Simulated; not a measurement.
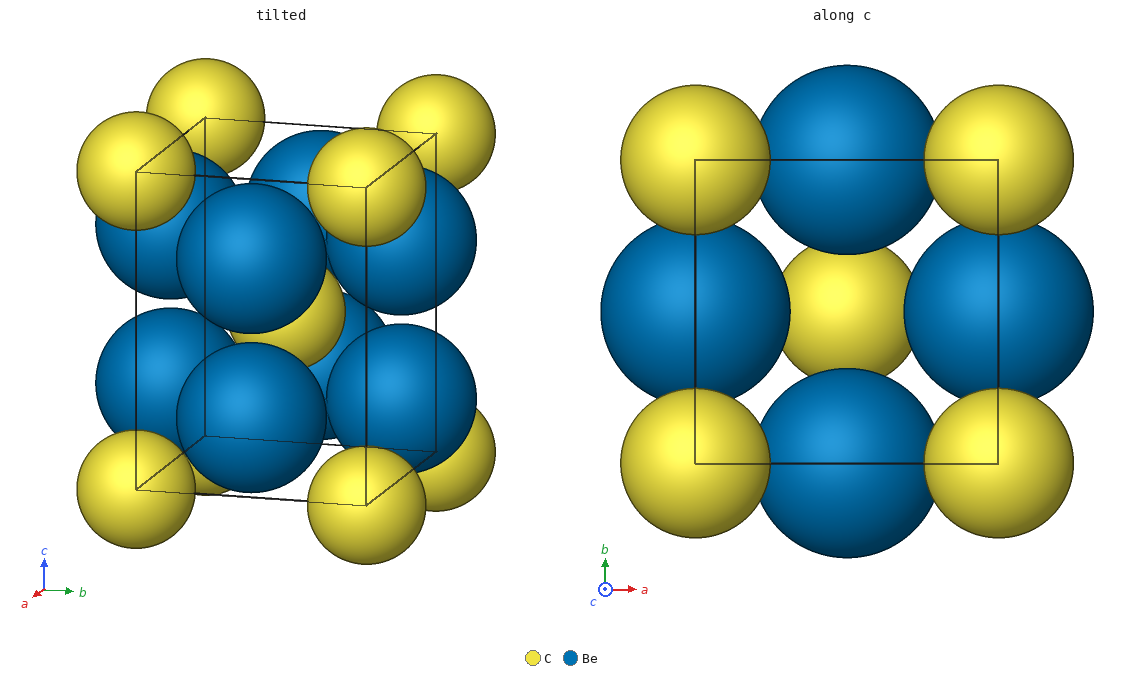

The figure gives a space-filling picture of the atoms, viewed slightly off an axis and along the c axis. The lines enclose the conventional unit cell; boundary atoms appear with their images.

Be2C, space group I4/mmm (No. 139), a = 3.055 Å, b = 3.055 Å, c = 4.148 Å, α = 90.00°, β = 90.00°, γ = 90.00°. It goes back to a structure type filled with these elements by a generator (whether the compound takes this form wasn't checked). The cell was then strained or its atoms displaced on purpose. A calculation with the program used it as input.

This one geometry was computed with an electronic-structure code (DFT, plane waves, PAW) at three levels of theory: PBE, HSE06 and r2SCAN. It was relaxed with r2SCAN and then strained.

> Which level gives the highest pressure at this volume, and what does that say about its equilibrium volume?

Highest: PBE (10.2 GPa), which points to the largest equilibrium volume. Lowest, with the smallest volume: HSE06 (6.9 GPa). Levels within 0.5 GPa of each other can't be told apart.

> How does the band gap change with the level of theory?

PBE: a gap of 0.59 eV, indirect; r2SCAN: a gap of 0.93 eV, indirect; HSE06: a gap of 1.32 eV, indirect.

> Collect the results in a table.

| level | cutoff (eV) | k-mesh of the run's cell | gap (eV) | pressure (GPa) |
| --- | --- | --- | --- | --- |
| PBE | 420 | 10×10×10 | 0.59 | 10.2 |
| HSE06 | 420 | 8×8×8 | 1.32 | 6.9 |
| r2SCAN | 500 | 10×10×10 | 0.93 | 9.2 |

Gaps are taken on the k-mesh or band path of each run.

Wall time of the runs with 3 atoms in the input: PBE single point, 0.63 s; r2SCAN single point, 1.2 s; HSE06 single point, 16 s. They ran on 4 threads of Arm Neoverse V1. Launch command: `dft run input.yaml --threads 4 --pin off --max-ram 4608MiB --backend cpu --events-out ev --progress --plain --runs-dir out`. Each time covers all that its run computed. The hosts were shared with other jobs. The program was a development build.
